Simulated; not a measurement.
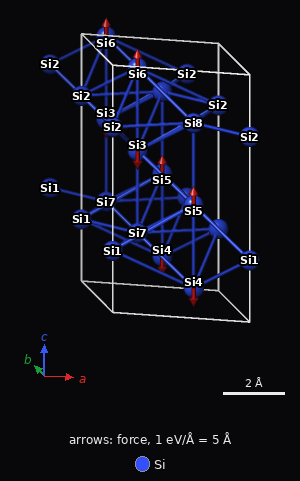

Starting geometry of a crystal of Si (a generated structure, set up in P6_3/mmc) (coarse preliminary run) with the computed forces as red arrows. The picture is a ball-and-stick view of the cell of the calculation, repeated 1 × 2 × 1 with one cell outlined, seen slightly off an axis.

All numbers below come from DFT PBE, scalar-relativistic, plane waves, PAW. Set-up: plane-wave cutoff 420 eV; k-point mesh 6 × 6 × 2; occupations gaussian; smearing width 0.1 eV; no spin polarisation; cell and atoms relaxed; force threshold 0.04 eV/Å; at most 70 steps.

Is this structure relaxed? If not, where do the atoms go?

Answer. It isn't relaxed: the largest force vector, on Si atoms, is 0.13 eV/Å. The atoms end up moving mostly along the starting forces (cosine between the two patterns 1.00). Over 3 accepted moves (4 points after the start) the energy falls by 241 meV per atom. Largest force component: 0.13 eV/Å at the start, 0.026 eV/Å at the end. The pressure goes from −12.34 to −0.01 GPa. At 1 point the geometry stayed and the basis and grid were re-selected for the new cell (energy shift of 0.2 meV per atom at most each time). The largest moves relative to the cell, 0.066 Å, are those of Si3, Si4, Si5 and Si6. Si6 goes along +c. The volume changes by −22.3 %, with a = b 4.712 → 4.259 Å (−9.6 %), c 8.328 → 7.919 Å (−4.9 %). Some distances before and after: Si3–Si5 3.047 → 2.724 Å, Si1–Si7 2.721 → 2.459 Å, Si1–Si4 3.058 → 2.826 Å, Si3–Si7 2.768 → 2.566 Å. The space group stays P6_3/mmc (No. 194).

Limits of the set-up: the k-point mesh may be coarse for a cell with partly filled bands.

Cost: the PBE cell relaxation behind this (8 atoms in its input) took 15 s of wall time on one thread of Arm Neoverse V2, with a peak memory of 0.37 GiB. The command was `dft run input.yaml --threads 1 --pin off --max-ram 2560MiB --backend cpu --events-out ev --progress --plain --runs-dir out`. The host was shared, so the time is rough. The program was a development build.
